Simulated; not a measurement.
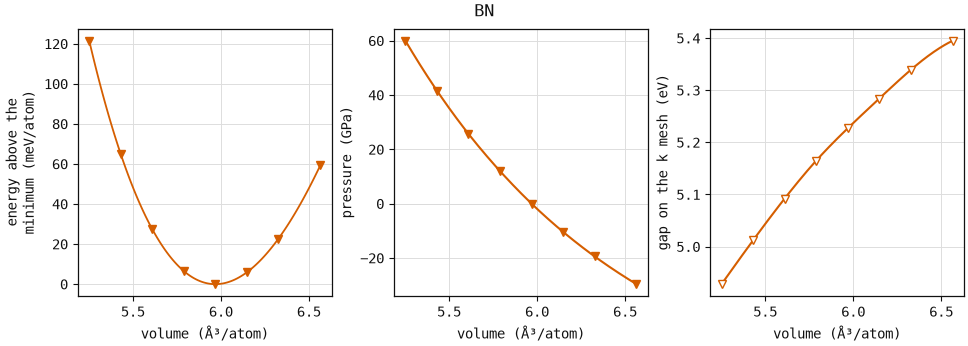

Plotted: energy above the minimum, pressure and gap on the k mesh against volume for BN, space group P6_3mc (No. 186) (cell built by us, not taken from a database).

Structure:
```cif
data_structure
_symmetry_space_group_name_H-M 'P 1'
_symmetry_Int_Tables_number 1
_cell_length_a 2.5545
_cell_length_b 2.5545
_cell_length_c 4.2245
_cell_angle_alpha 90.000
_cell_angle_beta 90.000
_cell_angle_gamma 120.000
_cell_volume 23.87
loop_
_atom_site_label
_atom_site_type_symbol
_atom_site_fract_x
_atom_site_fract_y
_atom_site_fract_z
_atom_site_occupancy
B1 B 0.33333 0.66667 0.31269 1
B2 B 0.66667 0.33333 0.81269 1
N1 N 0.66667 0.33333 0.18731 1
N2 N 0.33333 0.66667 0.68731 1
```

How it was computed, with an electronic-structure code: third-order Birch-Murnaghan fit to density functional energies at scaled volumes of the given relaxed cell, shape and atoms relaxed at each volume (as far as symmetry leaves them free); energies count from the fitted minimum; plane waves with PAW datasets, Γ-centred k mesh. Level: PBE, no spin polarisation.

| setting | value |
| --- | --- |
| wave cutoff | 420 eV |
| k mesh | 12×12×6 |
| occupations | Gaussian |
| smearing width | 0.02 eV |

How stiff is the solid, and where is its volume at rest?

A third-order Birch–Murnaghan fit gives V0 = 5.97 Å³/atom, B0 = 371 GPa and B′ = 3.7.

Read off the course of the pressure.

It falls from 59.98 GPa at volume 5.252 Å³/atom to −29.63 GPa at 6.565 Å³/atom, and changes sign near 5.97 Å³/atom.

What happens to the gap?

It stays open and runs from 4.928 eV at volume 5.252 Å³/atom to 5.395 eV at 6.565 Å³/atom.

Wall times with 4 atoms in the input, where recorded: PBE cell relaxation, 4.4 s; PBE fixed-volume relaxation (7 runs), 7.1 to 8.8 s each. They ran on one thread of Arm Neoverse V2. Launch command: `dft run input.yaml --threads 1 --pin off --max-ram 2560MiB --backend cpu --events-out ev --progress --plain --runs-dir out`. This isn't a like-for-like benchmark. The hosts were shared with other jobs. The program was a development build.
